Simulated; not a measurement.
# Dielectric response of CdF2 (111) films

How well do thin fluorite CdF2 (111) films screen a perpendicular field?

Calculated with an electronic-structure code; plane-wave DFT, PBEsol, built-in PAW.

**1. Set-up**

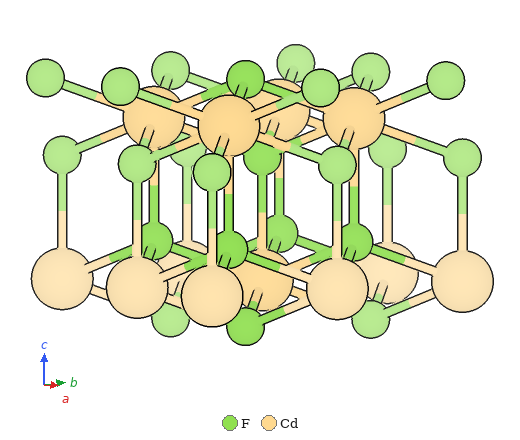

The cell as given, from the side, with the c axis up (fluorine green, cadmium orange). Some periodic images of atoms are drawn too.

The cell holds 6 atoms: 4 F and 2 Cd. Its edges and angles: a = 3.811 Å, b = 3.811 Å, c = 22.668 Å, α = 90.0°, β = 90.0°, γ = 120.0°. It derives from CdF2 (fluorite CdF2). Vacuum lies along c.

**2. Relaxing the slab, 6 atoms, units 2**

The structure is relaxed first, because levels and dipoles at a surface follow the positions of the outer atoms.

input.yaml reads:

```yaml
crystal:
  lattice:
    - [3.81130555, 0.0, 0.0]
    - [-1.90565278, 3.30068743, 0.0]
    - [0.0, 0.0, 22.6678769264]
  atoms:
    - { symbol: F, position: [0.66666667, 0.33333333, 0.3970376242] }
    - { symbol: Cd, position: [0.33333333, 0.66666667, 0.4313584161] }
    - { symbol: F, position: [0.0, 0.0, 0.4656792081] }
    - { symbol: F, position: [0.33333333, 0.66666667, 0.5343207919] }
    - { symbol: Cd, position: [0.0, 0.0, 0.5686415839] }
    - { symbol: F, position: [0.66666667, 0.33333333, 0.6029623758] }
kpoints:
  mp_grid: { grid: [12, 12, 1] }
hamiltonian:
  xc: pbesol
scf:
  occupations: { method: fixed }
  convergence: { dr2_threshold: 1.0e-09 }
efield:
  axis: 3
  dipole_correction: true
  ramp_position: 0.97
  ramp_width: 0.06
relax:
  f_tol: 0.003
  max_steps: 100
output:
  eigenvalues: true
  write_potential: true
  write_density: true
  volumetric_format: npy
```

Command:

```bash
> dft run input.yaml --threads 4 --pin off --max-ram 12288MiB --backend cpu --events-out ev --progress --plain --runs-dir out
```

Numbers of over 12 decimals in the logs are rounded to 6 here.

What it wrote:

```text
Engine: dft, aarch64-unknown-linux-gnu
Pseudopotentials: kind: paw
Pseudopotential: F, paw, valence charge 7, recommended cutoff 420 eV (normal), F.paw
Pseudopotential: Cd, paw, valence charge 20, recommended cutoff 420 eV (normal), Cd.paw
Functional definition: PBEsol
  exchange = pbesol_x
  correlation = pbesol_c
Crystal: 6 atoms, lattice volume = 285.160 Å³
Basis set: ecut = 420 eV, 5583 PW (Γ), exchange–correlation on 54×54×320 points (8 copies of the dense FFT grid, shifted against one another)
Bands: 41, of which v1, the nominal top of the filled ones, is band 34 counted from 1 (33 counted from 0)
Symmetry: 6 space group operations
k-points: 19 of 144 (time reversal used)
Non-local potential: F, projectors of the file, l = 0: 2, l = 1: 2, l = 2: 1
Non-local potential: Cd, projectors of the file, l = 0: 3, l = 1: 2, l = 2: 2, l = 3: 1
PAW form: soft (Blöchl's): semilocal exchange-correlation on the pseudo side does not see the compensation charge
PAW frozen core: F, regenerated for the run's functional, and the local potential with it (the file was generated under x = pbe(κ = 0.804, μ = 0.219515), c = pbe(β = 0.066725))
PAW frozen core: Cd, regenerated for the run's functional, and the local potential with it (the file was generated under x = pbe(κ = 0.804, μ = 0.219515), c = pbe(β = 0.066725))
PAW one-centre angular grid: F, 110 points (default); XC on 64 Gauss nodes
PAW one-centre angular grid: Cd, 590 points (default); XC on 64 Gauss nodes
Initial density: superposition of atomic densities (neutral atoms: chi_scale 0, normalization atom), corrected by the library's trained network
Initial wavefunctions: pseudopotential atomic-orbital guess
Functional: x = pbesol(κ = 0.804, μ = 0.123457), c = pbesol(β = 0.046)
SCF iter   1: F=—  HF=-19571.146152 eV  |F-HF|=—  |Δ(HF+E_count)|=         —  Δρ=8.14e-3  dr2=1.22e-1  ethr=1.77e-3  p=0.000 e·Å  D=1.70e-14 V/Å  ΔV_dip=-0.00 eV  dr2_dipole=4.12e-9  V_vac-E_F(+/−)=7.89/7.89 eV  ⟨swp⟩=6.2  Hψ=2953  notcnv=0  defer=95
efield: sawtooth ramp at fractional position 0.9700 (set: `efield.ramp_position`, or a place that a band, a saddle search or an elastic batch's reference lends), width 0.0600; the density the first Hamiltonian is built on has a dipole p = 0.000 e·Å; the dipole correction subtracts the counter field D = 1.70e-14 V/Å, which shifts the + side's vacuum level by -0.00 eV against the − side's; the planar-averaged density in the ramp window peaks in size at 2.2e-6 e/Å³
preconditioner: auto → Resta (q_TF=auto, 2.148 Å⁻¹)  ε∞=2.3  [insulator: Δε(μ)=3.084 eV  Ē_g=14.039 eV  n_scr=56 (ndim 8)  ℏωp=15.9 eV  f_vac=0.704  ε∞_Penn≈2.3  vacuum switching on, ρ_ref=1.4e-2 e/Å³]
SCF iter   2: F=—  HF=-19571.114021 eV  |F-HF|=—  |Δ(HF+E_count)|=   3.21e-2  Δρ=2.58e-3  dr2=9.77e-3  ethr=1.80e-4  p=0.000 e·Å  D=1.65e-5 V/Å  ΔV_dip=-0.00 eV  dr2_dipole=2.23e-9  V_vac-E_F(+/−)=8.23/8.23 eV  ⟨swp⟩=2.0  Hψ=1463  notcnv=0  defer=95
density mixer auto → msr1: gapped (density of states about μ 0.01 of a free-electron gas's, 56 screened modes)
SCF iter   3: F=—  HF=-19571.111551 eV  |F-HF|=—  |Δ(HF+E_count)|=   2.47e-3  Δρ=5.54e-4  dr2=7.03e-4  ethr=1.44e-5  p=0.000 e·Å  D=7.28e-6 V/Å  ΔV_dip=-0.00 eV  dr2_dipole=3.60e-10  V_vac-E_F(+/−)=8.19/8.19 eV  ⟨swp⟩=2.0  Hψ=1268  notcnv=0  defer=95
SCF iter   4: F=—  HF=-19571.111692 eV  |F-HF|=—  |Δ(HF+E_count)|=   1.41e-4  Δρ=2.31e-4  dr2=1.01e-4  ethr=1.03e-6  p=-0.000 e·Å  D=-6.29e-7 V/Å  ΔV_dip=0.00 eV  dr2_dipole=1.73e-12  V_vac-E_F(+/−)=8.21/8.21 eV  ⟨swp⟩=2.0  Hψ=1005  notcnv=0  defer=95
SCF iter   5: F=—  HF=-19571.111775 eV  |F-HF|=—  |Δ(HF+E_count)|=   8.32e-5  Δρ=1.14e-4  dr2=2.40e-5  ethr=1.49e-7  p=-0.000 e·Å  D=-9.05e-7 V/Å  ΔV_dip=0.00 eV  dr2_dipole=6.64e-12  V_vac-E_F(+/−)=8.22/8.22 eV  ⟨swp⟩=2.0  Hψ=1233  notcnv=0  defer=95
SCF iter   6: F=—  HF=-19571.111769 eV  |F-HF|=—  |Δ(HF+E_count)|=   6.80e-6  Δρ=2.30e-5  dr2=1.04e-6  ethr=3.53e-8  p=-0.000 e·Å  D=-7.57e-7 V/Å  ΔV_dip=0.00 eV  dr2_dipole=3.11e-12  V_vac-E_F(+/−)=8.22/8.22 eV  ⟨swp⟩=2.0  Hψ=978  notcnv=0  defer=95
SCF iter   7: F=—  HF=-19571.111846 eV  |F-HF|=—  |Δ(HF+E_count)|=   7.69e-5  Δρ=4.39e-6  dr2=5.46e-8  ethr=1.53e-9  p=-0.000 e·Å  D=-2.55e-7 V/Å  ΔV_dip=0.00 eV  dr2_dipole=1.90e-13  V_vac-E_F(+/−)=8.21/8.21 eV  ⟨swp⟩=2.0  Hψ=1273  notcnv=0  defer=93
SCF iter   8: F=—  HF=-19571.111846 eV  |F-HF|=—  |Δ(HF+E_count)|=   5.59e-8  Δρ=7.39e-7  dr2=1.91e-9  ethr=8.03e-11  p=0.000 e·Å  D=9.85e-9 V/Å  ΔV_dip=-0.00 eV  dr2_dipole=1.37e-14  V_vac-E_F(+/−)=8.21/8.21 eV  ⟨swp⟩=2.0  Hψ=1177  notcnv=0  defer=94
iter 9 did not close the SCF: its close was put off until two iterations running show no level that it waits for move by more than its bar (scf_convergence_deferred on its scf_iter line)
SCF iter   9: F=-19571.111846 eV  HF=-19571.111846 eV  |F-HF|=1.82e-11  |Δ(HF+E_count)|=   1.43e-9  Δρ=2.33e-7  dr2=1.46e-10  ethr=1.47e-12  p=-0.000 e·Å  D=-4.91e-8 V/Å  ΔV_dip=0.00 eV  dr2_dipole=4.14e-14  V_vac-E_F(+/−)=8.21/8.21 eV  ⟨swp⟩=18.5  Hψ=6005  notcnv=0
iter 10 did not close the SCF: its close was put off until two iterations running show no level that it waits for move by more than its bar (scf_convergence_deferred on its scf_iter line)
SCF iter  10: F=-19571.111846 eV  HF=-19571.111846 eV  |F-HF|=5.46e-11  |Δ(HF+E_count)|=  7.28e-11  Δρ=1.73e-7  dr2=5.69e-11  ethr=1.00e-12  p=0.000 e·Å  D=4.72e-8 V/Å  ΔV_dip=-0.00 eV  dr2_dipole=5.65e-14  V_vac-E_F(+/−)=8.21/8.21 eV  ⟨swp⟩=6.1  Hψ=4349  notcnv=0
SCF iter  11: F=-19571.111846 eV  HF=-19571.111846 eV  |F-HF|=6.55e-11  |Δ(HF+E_count)|=  3.27e-11  Δρ=5.63e-8  dr2=6.67e-12  ethr=1.00e-12  p=-0.000 e·Å  D=-5.64e-9 V/Å  ΔV_dip=0.00 eV  dr2_dipole=3.14e-15  V_vac-E_F(+/−)=8.21/8.21 eV  ⟨swp⟩=6.3  Hψ=3891  notcnv=0
SCF 1 converged in 11 iterations: F = -19571.111846 eV  dr2 = 6.67e-12
  greatest PAW one-centre occupation: 1.000 electrons in one spin orbital (limit 2), on the Cd atom at site 1 (counted from 0), in its partial waves of l = 1
relax step   1: F+E_penalty+E_count = -19571.11184564 eV  Δ(F+E_penalty+E_count) = +0.000e0 eV  max|allowed force component| = 4.961e-2 eV/Å  Δτ_max = 0.0000 Å  (11 SCF iters, accepted)
Initial density: handed on by an earlier stage of this run
Initial wavefunctions: those handed on with the density
iter 1 solved again at ethr=1.02e-6 eV; its pass at ethr=3.10e-3 eV (dr2=6.96e-4 eV) is discarded
[...]
SCF iter   7: F=—  HF=-19571.112151 eV  |F-HF|=—  |Δ(HF+E_count)|=   4.72e-8  Δρ=1.08e-6  dr2=1.58e-9  ethr=5.91e-11  p=-0.000 e·Å  D=-7.90e-8 V/Å  ΔV_dip=0.00 eV  dr2_dipole=7.83e-14  V_vac-E_F(+/−)=8.25/8.25 eV  ⟨swp⟩=2.0  Hψ=1131  notcnv=0  defer=39  κ⁻¹=1.8e-6(r=6)
SCF iter   8: F=-19571.112151 eV  HF=-19571.112151 eV  |F-HF|=8.37e-11  |Δ(HF+E_count)|=   2.83e-9  Δρ=2.75e-7  dr2=1.76e-10  ethr=1.47e-12  p=0.000 e·Å  D=6.17e-8 V/Å  ΔV_dip=-0.00 eV  dr2_dipole=1.25e-14  V_vac-E_F(+/−)=8.25/8.25 eV  ⟨swp⟩=14.0  Hψ=4970  notcnv=0
SCF 2 converged in 8 iterations: F = -19571.112151 eV  dr2 = 1.76e-10
relax step   2: F+E_penalty+E_count = -19571.11215097 eV  Δ(F+E_penalty+E_count) = -3.053e-4 eV  max|allowed force component| = 9.202e-3 eV/Å  Δτ_max = 0.0048 Å  (8 SCF iters, accepted)
SCF iter   1: F=—  HF=-19571.112096 eV  |F-HF|=—  |Δ(HF+E_count)|=         —  Δρ=4.39e-5  dr2=1.60e-5  ethr=2.30e-7  p=0.000 e·Å  D=6.17e-8 V/Å  ΔV_dip=-0.00 eV  dr2_dipole=2.22e-13  V_vac-E_F(+/−)=8.25/8.25 eV  ⟨swp⟩=2.0  Hψ=1337  notcnv=0  defer=95
efield: sawtooth ramp at fractional position 0.9700 (set: `efield.ramp_position`, or a place that a band, a saddle search or an elastic batch's reference lends), width 0.0600; the density the first Hamiltonian is built on has a dipole p = 0.000 e·Å; the dipole correction subtracts the counter field D = 6.17e-8 V/Å, which shifts the + side's vacuum level by -0.00 eV against the − side's; the planar-averaged density in the ramp window peaks in size at 5.8e-7 e/Å³
preconditioner: auto → Resta (q_TF=auto, 2.148 Å⁻¹)  ε∞=2.3  [insulator: Δε(μ)=3.259 eV  Ē_g=14.169 eV  n_scr=56 (ndim 8)  ℏωp=15.9 eV  f_vac=0.704  ε∞_Penn≈2.3  vacuum switching on, ρ_ref=1.5e-2 e/Å³]
SCF iter   2: F=—  HF=-19571.112093 eV  |F-HF|=—  |Δ(HF+E_count)|=   3.09e-6  Δρ=3.51e-5  dr2=2.90e-6  ethr=2.35e-8  p=-0.000 e·Å  D=-6.25e-8 V/Å  ΔV_dip=0.00 eV  dr2_dipole=1.85e-14  V_vac-E_F(+/−)=8.25/8.25 eV  ⟨swp⟩=2.4  Hψ=1243  notcnv=0  defer=39  κ⁻¹=1.0e0(r=1)
density mixer auto → broyden: gapped, where msr1 would fit the directions that read negative (density of states about μ 0.01 of a free-electron gas's, 56 screened modes)
SCF iter   3: F=—  HF=-19571.112161 eV  |F-HF|=—  |Δ(HF+E_count)|=   6.81e-5  Δρ=1.39e-5  dr2=8.14e-7  ethr=4.26e-9  p=-0.000 e·Å  D=-1.01e-7 V/Å  ΔV_dip=0.00 eV  dr2_dipole=9.97e-16  V_vac-E_F(+/−)=8.25/8.25 eV  ⟨swp⟩=2.1  Hψ=1229  notcnv=0  defer=39  κ⁻¹=1.6e-1(r=2)
SCF iter   4: F=—  HF=-19571.112161 eV  |F-HF|=—  |Δ(HF+E_count)|=   1.82e-7  Δρ=4.33e-6  dr2=4.22e-8  ethr=1.20e-9  p=-0.000 e·Å  D=-1.19e-7 V/Å  ΔV_dip=0.00 eV  dr2_dipole=7.95e-16  V_vac-E_F(+/−)=8.25/8.25 eV  ⟨swp⟩=2.0  Hψ=927  notcnv=0  defer=39  κ⁻¹=5.8e-3(r=3)
SCF iter   5: F=—  HF=-19571.112161 eV  |F-HF|=—  |Δ(HF+E_count)|=   1.15e-8  Δρ=1.82e-6  dr2=5.34e-9  ethr=6.21e-11  p=-0.000 e·Å  D=-1.32e-7 V/Å  ΔV_dip=0.00 eV  dr2_dipole=8.00e-16  V_vac-E_F(+/−)=8.25/8.25 eV  ⟨swp⟩=2.7  Hψ=1156  notcnv=0  defer=39  κ⁻¹=8.7e-4(r=4)
iter 6 did not close the SCF: its close was put off until two iterations running show no level that it waits for move by more than its bar (scf_convergence_deferred on its scf_iter line)
SCF iter   6: F=-19571.112161 eV  HF=-19571.112161 eV  |F-HF|=1.03e-9  |Δ(HF+E_count)|=   3.83e-9  Δρ=6.99e-7  dr2=8.74e-10  ethr=1.47e-12  p=-0.000 e·Å  D=-1.25e-7 V/Å  ΔV_dip=0.00 eV  dr2_dipole=7.94e-14  V_vac-E_F(+/−)=8.25/8.25 eV  ⟨swp⟩=12.7  Hψ=4885  notcnv=0  κ⁻¹=1.1e-4(r=5)
iter 7 did not close the SCF: its close was put off until two iterations running show no level that it waits for move by more than its bar (scf_convergence_deferred on its scf_iter line)
SCF iter   7: F=-19571.112161 eV  HF=-19571.112161 eV  |F-HF|=0.00e0  |Δ(HF+E_count)|=   1.15e-9  Δρ=1.69e-7  dr2=4.16e-11  ethr=1.29e-12  p=-0.000 e·Å  D=-1.04e-8 V/Å  ΔV_dip=0.00 eV  dr2_dipole=8.81e-16  V_vac-E_F(+/−)=8.25/8.25 eV  ⟨swp⟩=6.6  Hψ=4419  notcnv=0  κ⁻¹=2.2e-6(r=6)
SCF iter   8: F=-19571.112161 eV  HF=-19571.112161 eV  |F-HF|=6.55e-11  |Δ(HF+E_count)|=  8.73e-11  Δρ=4.27e-8  dr2=5.59e-12  ethr=1.00e-12  p=-0.000 e·Å  D=-1.80e-8 V/Å  ΔV_dip=0.00 eV  dr2_dipole=1.47e-16  V_vac-E_F(+/−)=8.25/8.25 eV  ⟨swp⟩=5.9  Hψ=4062  notcnv=0
SCF 3 converged in 8 iterations: F = -19571.112161 eV  dr2 = 5.59e-12
  greatest PAW one-centre occupation: 1.000 electrons in one spin orbital (limit 2), on the Cd atom at site 4 (counted from 0), in its partial waves of l = 1
relax step   3: F+E_penalty+E_count = -19571.11216116 eV  Δ(F+E_penalty+E_count) = -1.019e-5 eV  max|allowed force component| = 1.585e-4 eV/Å  Δτ_max = 0.0007 Å  (8 SCF iters, accepted)
WARN: The output density's exchange-correlation potential varies sharply where the density is thin. Do not read a vacuum level from v_tot or v_xc, or from such a field of the output density. On a cell that repeats whose density bears no net charge and no dipole along the vacuum's axis use v_es (v_loc + v_h of the components); under efield.dipole_correction with no amplitude use v_es + v_field, which holds any externa [...]
SCF converged after 8 iterations
Stability not checked: this state was not tested for a lower state beside it, because the mixer in use, unlike msr1, does not test its closes by its own steps (another_mixer; see scf.mixing.algorithm and scf.lower_state_search)
Free energy (F): -19571.112161 eV
Harris-Foulkes:  -19571.112161 eV  (|F-HF|=6.55e-11)
Internal energy: -19571.112161 eV  (E = F + TS)
E sigma→0 (E₀):  -19571.112161 eV
Fermi energy:    -4.263252 eV
Dipole field:    D = -0.000000 V/Å  (p = -0.000000 e·Å, saw-weighted, corrected)
Work function:   Φ+ = 8.2482 eV   Φ− = 8.2482 eV
Levels:          The Fermi level and band energies are counted from a zero that moves with the ramp; work functions are not
--- Per-component energies (eV) ---
  E_band       = -1682.327853
  E_kinetic    = 1829.585027
  E_local      = -78163.296196  (includes V_loc(G=0)·N_el)
  E_nonlocal   = 375.305264
  E_hartree    = 38234.808666
  E_xc         = -660.569721
  E_vxc        = -841.179398  (∫ρ·V_xc dr)
  E_paw        = -8808.266425  (= ΣΔE_a)
  E_vpaw       = -1352.368150  (= ΣTr[D̂ρ^β])
  E_aug_tail   = 0.008101  (compensation charges beyond the density's cutoff)
  E_efield     = 0.000000  (sawtooth field / dipole correction)
  E_vefield    = -0.000000  (∫n·V_field dr)
  E_ewald      = 27620.459433
  E_core_change = 0.853690  (= ΣΔE_core)
  E_smearing   = -0.000000  (= −TS)
  E_closure    = 0.000000  (closes the sum)
  Σ components = -19571.112161   (vs F -19571.112161, Δ=0.00e0)
--- Forces (eV/Å), atoms counted from 1 ---
  atom   1  F     -0.00000000    -0.00000000    -0.00000497
  atom   2  Cd    -0.00000000    -0.00000000    -0.00013511
  atom   3  F      0.00000000     0.00000000    -0.00015847
  atom   4  F      0.00000000    -0.00000000     0.00015784
  atom   5  Cd     0.00000000     0.00000000     0.00013570
  atom   6  F      0.00000000     0.00000000     0.00000507
  max |Σ_I F_I| component: 5.77e-8 eV/Å
--- Band table (eV; the first three rows and the last of 19) ---
  k-point 0: bands = [... 30 lower, -4.5335, -4.5335, -4.5151, -4.5151, -1.0052, 0.3907, 3.3437, 3.9564, ... 3 higher]
  k-point 1: bands = [... 30 lower, -4.5552, -4.5466, -4.5170, -4.5035, -0.7955, 0.5155, 3.4336, 4.0407, ... 3 higher]
  k-point 2: bands = [... 30 lower, -4.6586, -4.5680, -4.4819, -4.4615, -0.2414, 0.8686, 3.6980, 4.2877, ... 3 higher]
  k-point 18: bands = [... 30 lower, -4.5639, -4.4950, -4.4950, -4.3836, 2.8497, 2.8497, 6.0261, 6.1102, ... 3 higher]
--- Relaxed structure (3 steps of the walk, 3 accepted, 0 SCFs on fresh bases) ---
  F+E_penalty+E_count = -19571.11216116 eV   max|allowed force component| = 1.585e-4 eV/Å
  atoms:
    - { symbol: F, position: [0.666667, 0.333333, 0.396957] }
    - { symbol: Cd, position: [0.333333, 0.666667, 0.431537] }
    - { symbol: F, position: [0, 0, 0.465534] }
    - { symbol: F, position: [0.333333, 0.666667, 0.534466] }
    - { symbol: Cd, position: [0, 0, 0.568463] }
    - { symbol: F, position: [0.666667, 0.333333, 0.603043] }
```

It took 20 s on 4 threads of Arm Neoverse V1, shared host; peak memory 0.67 GiB.

No atom moved by 0.005 Å in the relaxation.

Numbers from this step:

```yaml
gap_on_the_k_mesh: 3.258 eV
dipole_along_the_normal: -6.90e-9 e·Å
ionisation_energy_upper_face: 8.248 eV
electron_affinity_upper_face: 4.990 eV
```

Running mean over 3.112 Å of the planar mean; the ramp of the sawtooth is left out. Table of electron's electrostatic potential energy less the highest filled level by z:

| z (Å) | electron's electrostatic potential energy less the highest filled level (eV) |
| --- | --- |
| 4 | 8.25 |
| 6 | 8.24 |
| 8 | 5.00 |
| 10 | 0.349 |
| 12 | 0.315 |
| 14 | 2.77 |
| 16 | 8.16 |
| 18 | 8.25 |

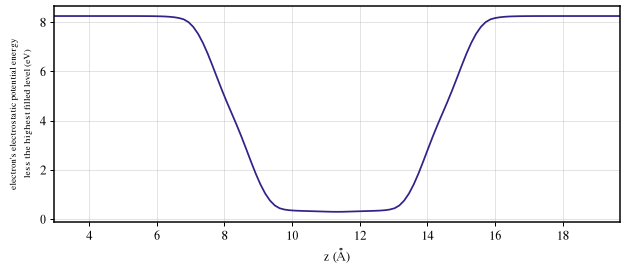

Electron's electrostatic potential energy less the highest filled level, plotted against z.

The relaxation took 3 steps and lowered the energy by 3.2e-4 eV; the largest force on the free atoms ends at 1.6e-4 eV/Å.

The gap is 3.26 eV, with the valence edge 8.25 eV and the conduction edge 4.99 eV under the upper vacuum level.

**3. Single point, 6 atoms, units 2, field 0.1 V/Å**

A sawtooth potential applies the field, turning back in the middle of the vacuum. With the dipole correction the typed value is the field outside the slab. The induced dipole is small, so the SCF threshold is tight.

input.yaml reads:

```yaml
crystal:
  lattice:
    - [3.8113055512, 2.9e-09, 0.0]
    - [-1.9056527781, 3.3006874275, 0.0]
    - [0.0, 0.0, 22.6678769264]
  atoms:
    - { symbol: F, position: [0.6666666667, 0.3333333333, 0.3969572216] }
    - { symbol: Cd, position: [0.3333333333, 0.6666666667, 0.4315371259] }
    - { symbol: F, position: [0.0, 0.0, 0.4655337464] }
    - { symbol: F, position: [0.3333333333, 0.6666666667, 0.5344662556] }
    - { symbol: Cd, position: [0.0, 0.0, 0.5684628731] }
    - { symbol: F, position: [0.6666666667, 0.3333333333, 0.6030427774] }
kpoints:
  mp_grid: { grid: [12, 12, 1] }
hamiltonian:
  xc: pbesol
scf:
  occupations: { method: fixed }
  convergence: { dr2_threshold: 1.0e-10 }
efield:
  axis: 3
  dipole_correction: true
  ramp_position: 0.9276
  ramp_width: 0.1449
  amplitude: 0.1
output:
  write_potential: true
  write_density: true
  volumetric_format: npy
```

What it wrote:

```text
[...]
Crystal: 6 atoms, lattice volume = 285.160 Å³
Basis set: ecut = 420 eV, 5583 PW (Γ)
Bands: 41, of which v1, the nominal top of the filled ones, is band 34 counted from 1 (33 counted from 0)
Symmetry: 6 space group operations
k-points: 19 of 144 (time reversal used)
[...]
SCF iter   1: F=—  HF=-19574.396622 eV  |F-HF|=—  |Δ(HF+E_count)|=         —  Δρ=5.88e-2  dr2=1.04e1  ethr=3.10e-3  p=0.041 e·Å  D=2.62e-2 V/Å  ΔV_dip=-0.59 eV  dr2_dipole=3.72e-4  V_vac-E_F(+/−)=10.49/9.21 eV  ⟨swp⟩=5.0  Hψ=2664  notcnv=0  defer=95
[...]
SCF iter  13: F=-19571.113791 eV  HF=-19571.113791 eV  |F-HF|=2.18e-11  |Δ(HF+E_count)|=  4.22e-10  Δρ=1.30e-7  dr2=2.89e-11  ethr=1.00e-12  p=0.029 e·Å  D=1.84e-2 V/Å  ΔV_dip=-0.42 eV  dr2_dipole=2.79e-15  V_vac-E_F(+/−)=8.92/7.46 eV  ⟨swp⟩=14.5  Hψ=3063  notcnv=0
SCF 1 converged in 13 iterations: F = -19571.113791 eV  dr2 = 2.89e-11
[...]
SCF converged after 13 iterations
[...]
Free energy (F): -19571.113791 eV
[...]
Internal energy: -19571.113791 eV  (E = F + TS)
E sigma→0 (E₀):  -19571.113791 eV
Fermi energy:    -4.239103 eV
Dipole field:    D = 0.018394 V/Å  (p = 0.028987 e·Å, saw-weighted, corrected)
Work function:   not extracted (applied field tilts the vacuum); planar V_es + V_field profile in the machine report
[...]
--- Band table (eV; the first three rows and the last of 19) ---
  k-point 0: bands = [... 30 lower, -4.5855, -4.5855, -4.4626, -4.4626, -1.0090, 0.3922, 3.2435, 3.7560, ... 3 higher]
  k-point 1: bands = [... 30 lower, -4.6081, -4.5703, -4.4922, -4.4497, -0.7996, 0.5173, 3.3339, 3.8478, ... 3 higher]
  k-point 2: bands = [... 30 lower, -4.6490, -4.5455, -4.5308, -4.4123, -0.2462, 0.8710, 3.6012, 4.1184, ... 3 higher]
  k-point 18: bands = [... 30 lower, -4.5856, -4.5240, -4.4636, -4.3617, 2.7823, 2.9158, 6.0232, 6.0980, ... 3 higher]
```

The job ended after 7.8 s (4 threads; peak memory 0.65 GiB).

This step gave:

```yaml
gap_on_the_k_mesh: 3.230 eV
dipole_along_the_normal: 0.02899 e·Å
```

The dipole is 0.0290 e·Å, and the gap on the mesh 3.230 eV.

**4. Atoms held, 6 atoms, units 2, field -0.1 V/Å**

Changes to input.yaml since step 3:

```diff
@@ -24,3 +24,3 @@
   ramp_width: 0.1449
-  amplitude: 0.1
+  amplitude: -0.1
 output:
```

What it wrote:

```text
[...]
Crystal: 6 atoms, lattice volume = 285.160 Å³
Basis set: ecut = 420 eV, 5583 PW (Γ)
Bands: 41, of which v1, the nominal top of the filled ones, is band 34 counted from 1 (33 counted from 0)
Symmetry: 6 space group operations
k-points: 19 of 144 (time reversal used)
[...]
k-point 0: bands = [... 30 lower, -4.5853, -4.5853, -4.4624, -4.4624, -1.0089, 0.3924, 3.2436, 3.7559, ... 3 higher]
  k-point 1: bands = [... 30 lower, -4.6079, -4.5702, -4.4920, -4.4495, -0.7994, 0.5175, 3.3341, 3.8478, ... 3 higher]
  k-point 2: bands = [... 30 lower, -4.6488, -4.5453, -4.5306, -4.4121, -0.2460, 0.8712, 3.6014, 4.1184, ... 3 higher]
  k-point 18: bands = [... 30 lower, -4.5855, -4.5238, -4.4635, -4.3615, 2.7825, 2.9159, 6.0234, 6.0982, ... 3 higher]
[key lines of the parts left out:]
SCF converged after 13 iterations
Free energy (F): -19571.113791 eV
Fermi energy:    -4.238919 eV
Dipole field:    D = -0.018394 V/Å  (p = -0.028988 e·Å, saw-weighted, corrected)
```

Elapsed: 7.7 s, on 4 threads; peak memory 0.65 GiB.

The dipole is -0.0290 e·Å, and the gap on the mesh 3.230 eV.

[end of part 1 of 4]

[Logs are printed without paths, hosts, clocks, repeated set-up lines and the standing remarks that a program may print on its own settings, such as how far it seeks lower states.]

[Hosts, paths, dates, database ids (printed as entryN), source tags and the programs' standing remarks are cut or masked in the printed files.]

[Maps of the electrostatic potential energy from the program leave out the sawtooth potential of an applied field or a dipole correction, so their vacuum need not be flat; planar profiles and work functions include it.]
